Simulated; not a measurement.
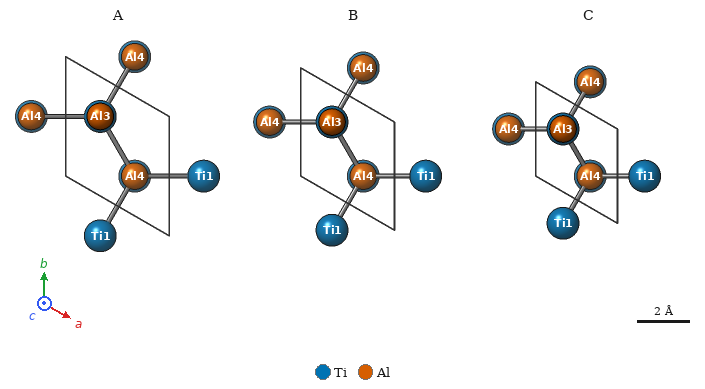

3 geometries from one relaxation of solid TiAl (built on the wurtzite_186 type) (coarse preliminary run), in shuffled order. Style: ball-and-stick. Shown: the cell of the calculation, along the c axis.

Case: wurtzite type (P6_3mc, No. 186).

Theory: DFT PBE, scalar-relativistic, plane waves, PAW. Settings: plane-wave cutoff 420 eV; k-point mesh 6 × 6 × 4; occupations gaussian; smearing width 0.1 eV; no spin polarisation; cell and atoms relaxed; force threshold 0.04 eV/Å; at most 70 steps.

Question: Order the frames from highest to lowest energy.

Answer: C, B, A. They are steps 0, 3, 11, at +5.973 eV per cell of the calculation, +2.102 eV per cell of the calculation relative to the last. The energy falls by 5.973 eV per cell of the calculation in 9 accepted moves (11 points after the start). Largest force component: 0.58 eV/Å at the start, 0.0031 eV/Å at the end. The pressure goes from 40.28 to −0.03 GPa. The SCF was repeated twice at an unchanged geometry on a basis and grid sized afresh for the cell, which shifted the energy by 0.269 eV per cell of the calculation at most. The largest moves relative to the cell, 0.30 Å, are those of Ti and Al atoms. By element the largest moves are Ti 0.30 Å, Al 0.30 Å. The volume changes by +41.9 %, with a = b 3.650 → 4.621 Å (+26.6 %), c 5.846 → 5.176 Å (−11.5 %). Some distances before and after: Al–Ti 3.612 → 2.588 Å, Al–Ti 2.217 → 2.668 Å, Al–Ti 2.234 → 2.588 Å. New near contacts form: Al–Ti (3.61 → 2.59 Å). Among the angles between lasting bonds that change: Al–Ti–Al 108.1° → 90.0°, Ti–Al–Ti 108.1° → 90.0°, Al–Ti–Al 110.8° → 120.0°. The space group (tolerance 0.01 Å) goes from P6_3mc (No. 186) to P6_3/mmc (No. 194).

Cost: the PBE cell relaxation behind this (4 atoms in its input) needed 19 s on one thread of Intel Xeon 6975P-C (Granite Rapids), with a peak memory of 0.41 GiB. Command: `dft run input.yaml --threads 1 --pin off --max-ram 2560MiB --backend cpu --events-out ev --progress --plain --runs-dir out`. The host was shared with other jobs. The program was a development build.
